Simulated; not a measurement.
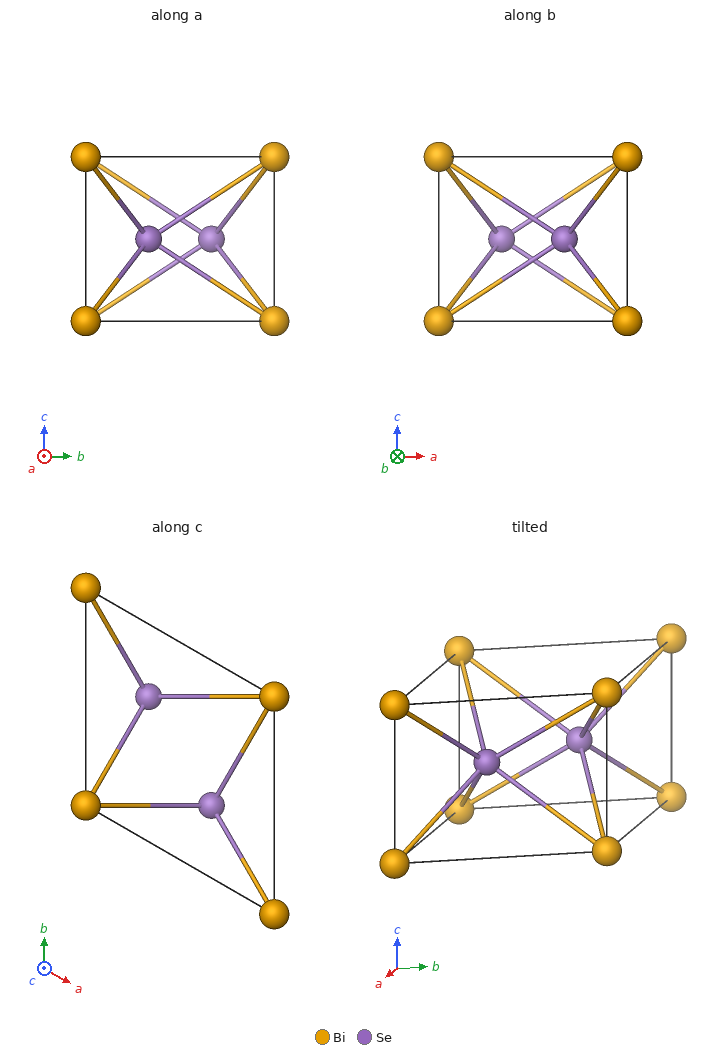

The structure above is drawn in ball-and-stick style and viewed along the a axis, along the b axis, along the c axis and slightly off an axis. The conventional unit cell is outlined; an atom on or near a face, edge or corner is repeated at each equivalent position.

Lattice parameters: a = 4.8615 Å, b = 4.8615 Å, c = 3.6679 Å, α = 90.000°, β = 90.000°, γ = 120.000°.

Give the structure in the form of a CIF in P1 with every atom of the cell.

```cif
data_structure
_symmetry_space_group_name_H-M 'P 1'
_symmetry_Int_Tables_number 1
_cell_length_a 4.8615
_cell_length_b 4.8615
_cell_length_c 3.6679
_cell_angle_alpha 90.000
_cell_angle_beta 90.000
_cell_angle_gamma 120.000
_cell_volume 75.07
loop_
_atom_site_label
_atom_site_type_symbol
_atom_site_fract_x
_atom_site_fract_y
_atom_site_fract_z
_atom_site_occupancy
Bi1 Bi 0.0000 0.0000 0.0000 1
Se1 Se 0.3333 0.6667 0.5000 1
Se2 Se 0.6667 0.3333 0.5000 1
```

The initial geometry was a random cell made by a generator, so it need not be a real form of the compound. The geometry is the end of a relaxation with DFT PBE, scalar-relativistic, plane waves, PAW.

The PBE cell relaxation behind this (3 atoms in its input) needed 78 s of wall time on one thread of Intel Xeon at 2.7 GHz, with a peak memory of 0.55 GiB. Launch command: `dft run input.yaml --threads 1 --pin off --max-ram 2560MiB --backend cpu --events-out ev --progress --plain --runs-dir out`. The host was shared, and the program was a development build.
